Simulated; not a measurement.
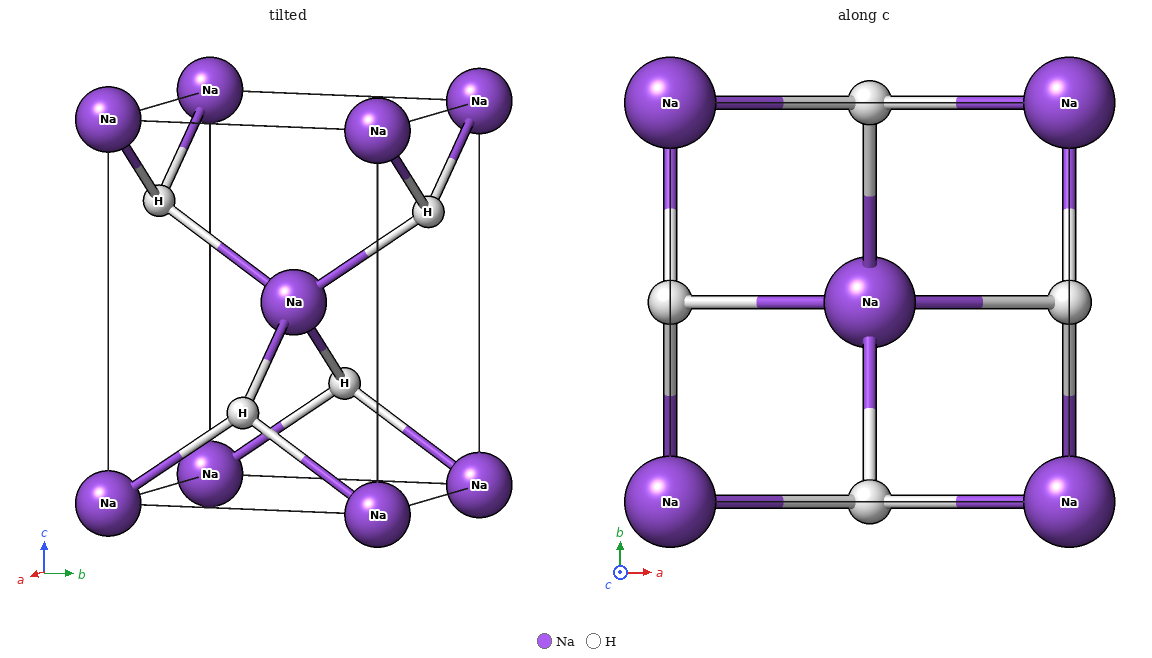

A ball-and-stick rendering, viewed slightly off an axis and along the c axis. Lines trace the edges of the conventional unit cell.

NaH, space group I-4m2 (No. 119), a = 3.673 Å, b = 3.673 Å, c = 4.929 Å, α = 90.00°, β = 90.00°, γ = 90.00°. It goes back to a structure type filled with these elements by a generator (whether the compound takes this form wasn't checked). The cell was then strained or its atoms displaced on purpose. It was run through an electronic-structure code as a DFT input.

This one geometry was computed with an electronic-structure code (DFT, plane waves, PAW) at three levels of theory: HSE06, r2SCAN and PBE. It was relaxed with r2SCAN and then strained.

How does the band gap change with the level of theory?

PBE: a gap of 3.59 eV, indirect; r2SCAN: a gap of 4.03 eV, indirect; HSE06: a gap of 4.60 eV, indirect.

Collect the results in a table.

| level | cutoff (eV) | k-mesh of the run's cell | gap (eV) | pressure (GPa) |
| --- | --- | --- | --- | --- |
| HSE06 | 420 | 6×6×6 | 4.60 | 1.1 |
| r2SCAN | 500 | 8×8×8 | 4.03 | 1.0 |
| PBE | 420 | 8×8×8 | 3.59 | 1.3 |

Gaps are taken on the k-mesh, the band path or extra points of each run.

Wall-clock times with 2 atoms in the input: PBE single point, 1.2 s; r2SCAN single point, 3 s; HSE06 single point, 22 s. They ran on 4 threads (processor not recorded). The times give a sense of scale, and aren't a controlled comparison. The program was a development build.
